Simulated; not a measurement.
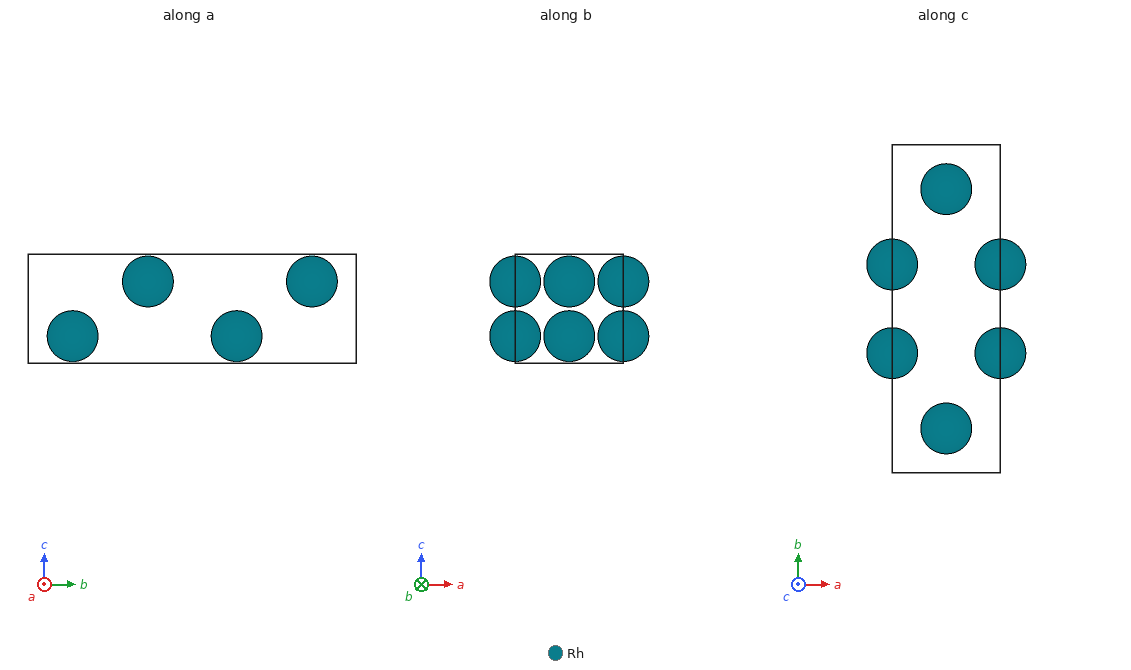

A spheres-only rendering, viewed along the a axis, along the b axis and along the c axis. One conventional unit cell is outlined, and atoms on its boundary appear in each equivalent place.

Lattice parameters: a = 2.756 Å, b = 8.353 Å, c = 2.783 Å, α = 90.00°, β = 90.00°, γ = 90.00°.

Q: Reconstruct the structure as a table of Wyckoff sites, with free fractional coordinates to two decimals.

A: Space group Cmcm (No. 63).
| atom | site | x | y | z |
| --- | --- | --- | --- | --- |
| Rh | 4c | 0.00 | 0.64 | 0.25 |

Provenance: a structure type filled with this element by a generator (whether the element takes this form wasn't checked). Earlier steps of the study may have refined or changed the cell and positions. The program was used for an electronic-structure calculation on it.

At this level of theory the cell isn't at rest (stretched, at -15 GPa), so its distances can differ from those at equilibrium, the more so the softer the solid.

Cost: the PBE equation of state behind this (2 atoms in its input) took 36 s (wall time) on one thread of Intel Xeon Platinum 8259CL (Skylake/Cascade Lake). The host was shared with other jobs. The program was a development build.
